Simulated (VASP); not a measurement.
Consider AlP.

```
Al P
1.0
     3.86243    0.00000   -3.85126
     0.00000    5.46230    0.00000
     3.86243    0.00000    3.85126
Al P
4 4
Direct
  0.00000 0.50000 0.00000
  0.50000 0.50000 0.50000
  0.50000 0.00000 0.00000
  0.00000 0.00000 0.50000
  0.75000 0.75044 0.25000
  0.25000 0.75044 0.75000
  0.25000 0.25044 0.25000
  0.75000 0.25044 0.75000
```

Space group Imm2; a generated structure, not necessarily the stable one.

The calculation used Kohn-Sham DFT of a periodic cell, LDA, VASP PAW LDA potentials, recommended (VASP 6.6.1).

Predict the valence pseudo-density between the atoms.

Al–P (2.36 Å): the density is about 0.51 e/Å³ at the midpoint.

Does the calculation make it a metal, or give it a gap?

It is gapped, with a Kohn–Sham gap of 1.4 eV at the computed k-points (the band edges may lie off the mesh, which would make the gap smaller).

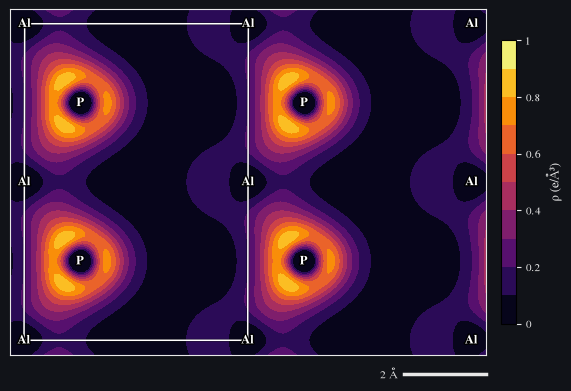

Computed valence pseudo-density on the (110) plane of the standardised cell. 

The VASP run behind this (4 atoms in its input) took 1.8 s on one MPI rank of Intel Xeon 6975P-C (Granite Rapids). Command: `mpirun -np 1 vasp_std > vasp.out`. The host was shared with other jobs, which can slow a run.
